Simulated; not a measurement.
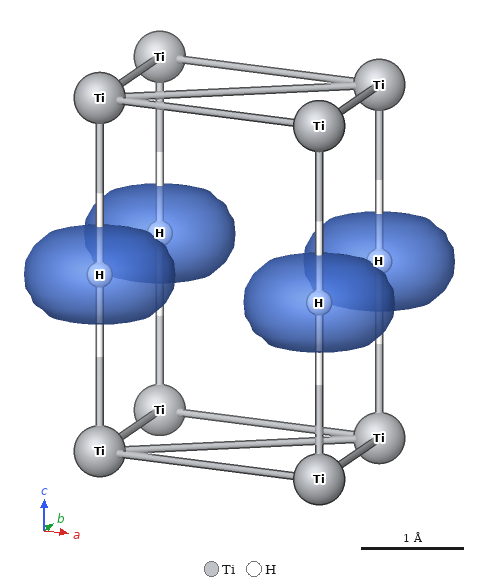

The picture shows: TiH. Isosurface of the ELF at 0.85 (blue), seen slightly off an axis. Core shells and regions of very low density are left out. Sticks mark near contacts.

Space group P6/mmm; a structure generated by program, which may or may not match a known phase; computed without spin polarisation.

The calculation used DFT PBE, scalar-relativistic, plane waves, PAW.

> Identify the bonds, lone pairs and shells in this picture.

The ELF exceeds this value in one region around a hydrogen nucleus, counted in one cell of 2 atoms. Any copies at cell faces, edges or corners count once. Profiles from the grid: Ti–H (1.75 Å): the ELF climbs to about 1 towards the hydrogen. Ti–Ti (2.89 Å): the ELF is about 0.35 at the midpoint.

> Metal or insulator at this level of theory?

It has no gap at the Fermi level at this level of theory.

> What Bader charges does the calculation give?

Electrons move from Ti towards H. Bader charges: Ti +0.63 and H −0.63 e.

Timing: the PBE single point behind this (2 atoms in its input) took 28 s of wall time on one thread of Intel Xeon Platinum 8488C (Sapphire Rapids), with a peak memory of 0.51 GiB. The host was shared, so the time is rough. The program was a development build.
